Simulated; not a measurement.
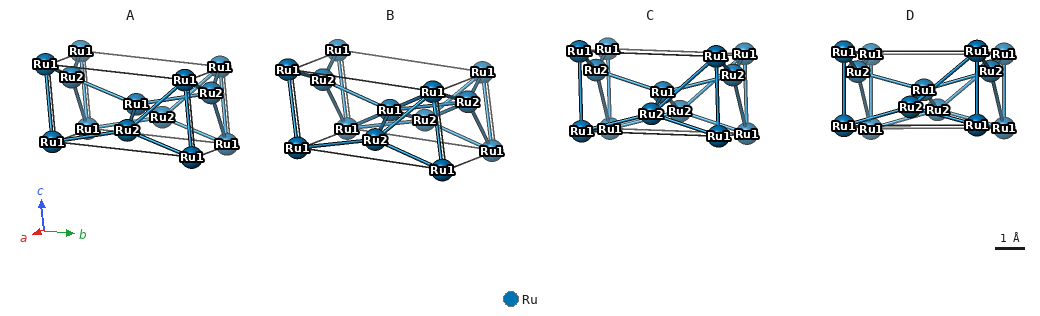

4 geometries from one relaxation of crystalline Ru (a generated structure, set up in I4_1/amd), in shuffled order. The picture is a ball-and-stick view of the conventional cell (2 times the calculation's cell), seen from a free direction. Lengths and directions refer to the drawn axes.

Phase: beta-Sn type.

Theory: DFT, BLYP, plane waves (420 eV) with PAW, scalar-relativistic. (plane-wave cutoff 420 eV; k-point mesh 14 × 14 × 10; occupations fermi dirac; smearing width 0.1 eV; no spin polarisation; cell and atoms relaxed; force threshold 0.01 eV/Å; at most 60 steps)

Q: Put them in the order of the run, from the start to the converged end.

A: D, C, A, B. They are steps 0, 5, 8, 21, at +688 meV per atom, +465 meV per atom, +281 meV per atom relative to the last. Over 18 accepted moves (21 points after the start) the energy falls by 688 meV per atom. The largest force component goes from 0.0049 to 0.00091 eV/Å. The pressure goes from 35.28 to 0.00 GPa. The line search rejected the trial step at point 11 of the run, counted from 0. At 2 points the geometry stayed and the basis and grid were re-selected for the new cell (energy shift of 62.8 meV per atom at most each time). The largest moves relative to the cell, 0.16 Å, are those of Ru1 and Ru2. Ru1 goes along [1 −1 0]. The volume changes by +9.1 %, with a = b 4.707 → 5.087 Å (+8.1 %), c 2.570 → 2.789 Å (+8.5 %), α 90.0° → 105.9°, β 90.0° → 105.9°, γ 90.0° → 105.3°. Near-neighbour distances that change, for instance: Ru1–Ru1 3.568 → 2.752 Å, Ru1–Ru2 3.042 → 2.593 Å, Ru1–Ru2 (another image) 2.439 → 2.719 Å, Ru1–Ru1 (another image) 2.570 → 2.789 Å. New bonds form: Ru1–Ru1 (3.57 → 2.75 Å), Ru2–Ru2 (3.57 → 2.75 Å). The space group (tolerance 0.01 Å) goes from I4_1/amd (No. 141) to Cmcm (No. 63).

Time and hardware: the BLYP relaxation behind this (2 atoms in its input) needed 3.4 min (wall time) on 2 threads (processor not recorded). The program was a development build.
